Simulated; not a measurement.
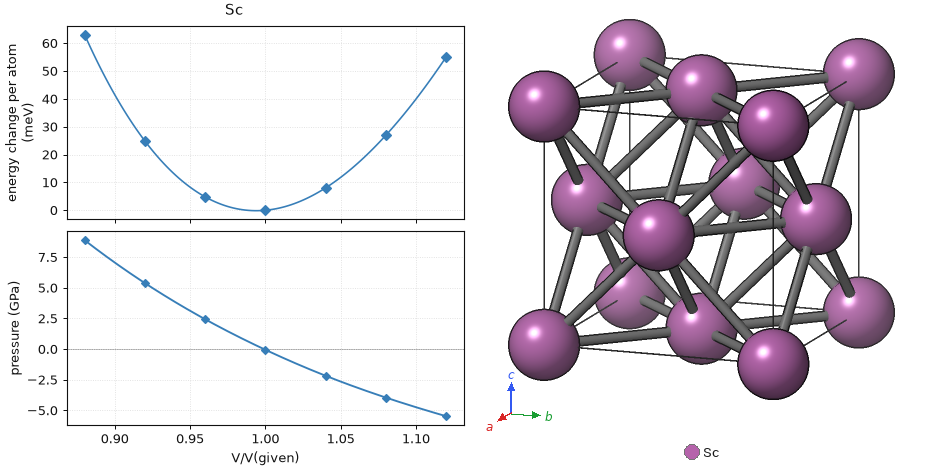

The picture above shows the energy change per atom and pressure against V/V(given) for Sc, space group Fm-3m (No. 225). The conventional cell is drawn beside the plot.

Starting cell:
```xyz
1
Lattice="0.0000 2.2402 2.2402 2.2402 0.0000 2.2402 2.2402 2.2402 0.0000" Properties=species:S:1:pos:R:3 pbc="T T T"
Sc    0.0000    0.0000    0.0000
```

How it was computed, with an electronic-structure code: plane-wave DFT, scalar-relativistic PAW made under PBE with cores redone for the functional, no dispersion; the given relaxed cell is scaled uniformly, energy at zero smearing counts from the unscaled cell, pressure at the given Fermi-Dirac smearing is positive in compression. Level: LDA, no spin polarisation.

```
       setting     value
   wave cutoff    420 eV
smearing width    0.1 eV
        k mesh  20×20×20
```

V(given) is 22.48 Å³/atom; the printed pressures vanish at a volume slightly off the minimum of the energy fit, as a finite basis (Pulay stress) and smearing make them.

**Give the fitted equation-of-state parameters.**

A third-order Birch–Murnaghan fit gives V0 = 22.35 Å³/atom, B0 = 58.3 GPa and B′ = 3.2.

**Read off the course of the pressure.**

It falls from 8.89 GPa at V/V(given) 0.88 to −5.47 GPa at 1.12, and changes sign near 1.00.

Timing: 7 timed runs behind this needed 1.8 to 2.5 s of wall time each (median 1.9 s), on 2 threads (processor not recorded). The program was a development build.
